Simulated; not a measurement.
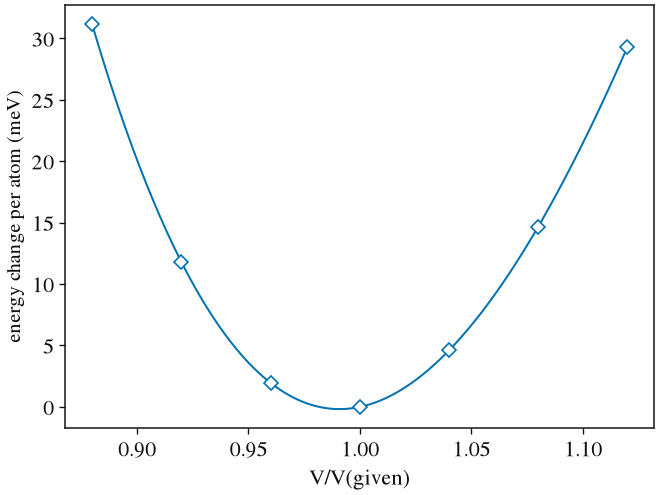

The picture above shows the energy change per atom against V/V(given).

Calculation: plane-wave DFT, scalar-relativistic PAW made under PBE with cores redone for the functional, no dispersion; the given relaxed cell is scaled uniformly, energy at zero smearing counts from the unscaled cell, pressure at the given Fermi-Dirac smearing is positive in compression. Level: r2SCAN, no spin polarisation.

For which of these solids was it computed?
A. Yb, P6_3/mmc (No. 194), 35.4 Å³/atom
B. Li, P6_3/mmc (No. 194), 21.0 Å³/atom
C. Zn, P6/mmm (No. 191), 14.6 Å³/atom
D. C, P6_3/mmc (No. 194), 5.7 Å³/atom

A, Yb: energy change per atom from 0.00 meV to 31.17 meV, V0 35.04 Å³/atom, B0 19.2 GPa. The others give: Li, energy change per atom from 0.00 meV to 14.82 meV, V0 21.01 Å³/atom, B0 13 GPa; C, energy change per atom from 0 meV to 140 meV, V0 5.656 Å³/atom, B0 451 GPa; Zn, energy change per atom from 0.00 meV to 68.19 meV, V0 14.62 Å³/atom, B0 82.4 GPa.

For C, limits of the calculation: bonds stretch with the cell, so the curve is stiffer than the relaxed crystal.

Time and hardware: 28 timed runs behind this (r2SCAN equation of state; inputs of 2 to 4 atoms) needed 3.2 to 70 s of wall time each (median 12 s), on one thread of Intel Xeon Platinum 8259CL (Skylake/Cascade Lake). The hosts were shared, and the program was a development build.
